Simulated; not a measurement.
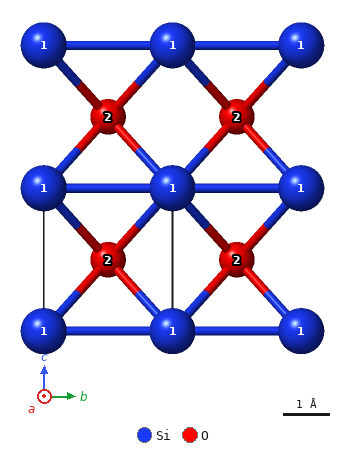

A crystal of SiO (a generated structure, set up in P4/mmm) (coarse preliminary run), before the relaxation. Style: ball-and-stick. Shown: the cell of the calculation, repeated 1 × 2 × 2 with one cell outlined, along the a axis.

Theory: DFT PBE, scalar-relativistic, plane waves, PAW.

Input
```yaml
crystal:
  lattice:
    - [2.8402371, 0.0, 0.0]
    - [0.0, 2.8402371, 0.0]
    - [0.0, 0.0, 3.15282131]
  atoms:
    - { symbol: Si, position: [0.0, 0.0, 0.0] }
    - { symbol: O, position: [0.5, 0.5, 0.5] }
basis:
  ecutwfc: 420
kpoints:
  mp_grid: { grid: [6, 6, 6] }
hamiltonian:
  xc: pbe
scf:
  occupations: { method: gaussian, width: 0.1 }
  lower_state_search: "off"
output:
  forces: true
  stress: true
  eigenvalues: true
relax:
  adjacent_minimum: "off"
  f_tol: 0.04
  max_steps: 70
  cell: { stress_tol: 0.4 }
```

Launched with:
```bash
dft run input.yaml --threads 1 --pin off --max-ram 2048MiB --backend cpu --events-out ev --progress --plain --runs-dir out
```

### Where does the relaxation end?

The atoms keep their places relative to the cell (all moves are under 0.005 Å). The drawn cell changes as follows: a = b 2.840 → 2.801 Å (−1.4 %), c 3.153 → 2.845 Å (−9.8 %); the volume changes by −12.3 %. Near-neighbour distances that change, for instance: Si1–Si1 3.153 → 2.845 Å, Si1–O2 2.553 → 2.438 Å, Si1–Si1 (another image) 2.840 → 2.801 Å. The space group, which depends on the tolerance, stays P4/mmm (No. 123). The energy falls by 96.8 meV per atom in 5 accepted moves (7 points after the start). All forces vanish by symmetry, so only the cell relaxes. The pressure goes from −13.46 to 0.06 GPa. The SCF was repeated twice at an unchanged geometry on a basis and grid sized afresh for the cell, which shifted the energy by 2.3 meV per atom at most.

Step by step:

```json
{"step": "0", "E − E(0), meV/atom": "0.00", "pressure, GPa": "-13.46", "volume, Å³/atom": "12.717", "note": ""}
{"step": "1", "E − E(0), meV/atom": "-79.51", "pressure, GPa": "-6.23", "volume, Å³/atom": "11.741", "note": ""}
{"step": "2", "E − E(0), meV/atom": "-98.37", "pressure, GPa": "1.86", "volume, Å³/atom": "10.999", "note": ""}
{"step": "3", "E − E(0), meV/atom": "-98.85", "pressure, GPa": "0.12", "volume, Å³/atom": "11.158", "note": ""}
{"step": "4", "E − E(0), meV/atom": "-98.97", "pressure, GPa": "-0.05", "volume, Å³/atom": "11.189", "note": ""}
{"step": "5", "E − E(0), meV/atom": "-96.63", "pressure, GPa": "-0.48", "volume, Å³/atom": "11.189", "note": "same geometry, new basis"}
{"step": "6", "E − E(0), meV/atom": "-96.92", "pressure, GPa": "0.07", "volume, Å³/atom": "11.157", "note": ""}
{"step": "7", "E − E(0), meV/atom": "-96.85", "pressure, GPa": "0.06", "volume, Å³/atom": "11.157", "note": "same geometry, new basis"}
```

Final geometry:

```
CELL_PARAMETERS angstrom
2.80057 0.00000 0.00000
0.00000 2.80057 0.00000
0.00000 0.00000 2.84498
ATOMIC_POSITIONS crystal
Si 0.00000 0.00000 0.00000
O 0.50000 0.50000 0.50000
```

After the run, drawn alike:

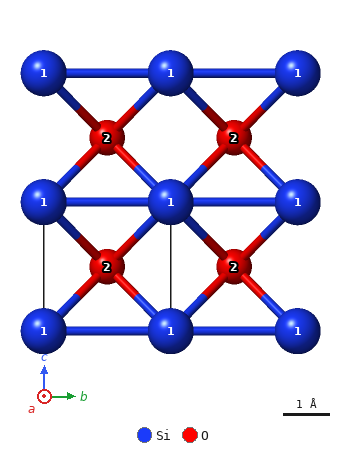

The PBE cell relaxation behind this (2 atoms in its input) took 9.7 s on one thread of Intel Xeon Platinum 8259CL (Skylake/Cascade Lake), with a peak memory of 0.34 GiB. The host was shared with other jobs. The program was a development build.
